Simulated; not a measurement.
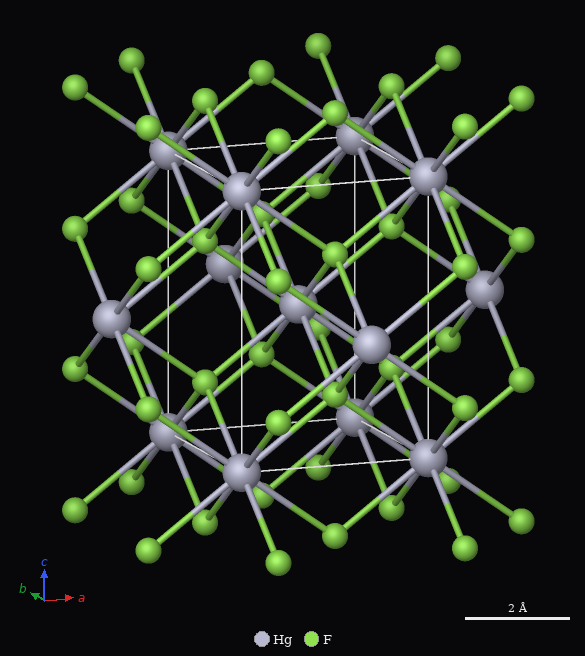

An orthographic ball-and-stick view of the structure, slightly off an axis. The outline marks the conventional unit cell. The first bonded neighbours in the surrounding cells are also shown.

HgF₂, space group Immm (No. 71), a = 3.844 Å, b = 4.001 Å, c = 5.547 Å, α = 90.00°, β = 90.00°, γ = 90.00°. It goes back to a structure type filled with these elements by a generator (whether the compound takes this form wasn't checked). The cell was then strained or its atoms displaced on purpose. It was run through an electronic-structure code as a DFT input.

This one geometry was computed with an electronic-structure code (DFT, plane waves, PAW) at three levels of theory: r2SCAN, HSE06 and PBE. It was relaxed with r2SCAN and then strained.

Q: Which level gives the highest pressure at this volume, and what does that say about its equilibrium volume?

A: Highest: PBE (5.3 GPa), which points to the largest equilibrium volume. Lowest, with the smallest volume: r2SCAN (0.2 GPa). Levels within 0.5 GPa of each other can't be told apart.

Q: How does the band gap change with the level of theory?

A: PBE: a gap of 0.88 eV, direct; r2SCAN: a gap of 1.42 eV, direct; HSE06: a gap of 2.81 eV, direct.

Q: Collect the results in a table.

A:
| level | cutoff (eV) | k-mesh of the run's cell | gap (eV) | pressure (GPa) |
| --- | --- | --- | --- | --- |
| r2SCAN | 500 | 8×8×8 | 1.42 | 0.2 |
| HSE06 | 420 | 6×6×6 | 2.81 | 1.2 |
| PBE | 420 | 8×8×8 | 0.88 | 5.3 |

Gaps are taken on the k-mesh, the band path or extra points of each run.

Wall time of the runs with 3 atoms in the input: PBE single point, 5.3 s; r2SCAN single point, 12 s; HSE06 single point, 2.6 min. They ran on 2 threads (processor not recorded). Launch command: `dft run input.yaml --threads 2 --pin off --max-ram 2211MiB --backend cpu --events-out ev --progress --plain --runs-dir out`. Each time covers all that its run computed. The program was a development build.
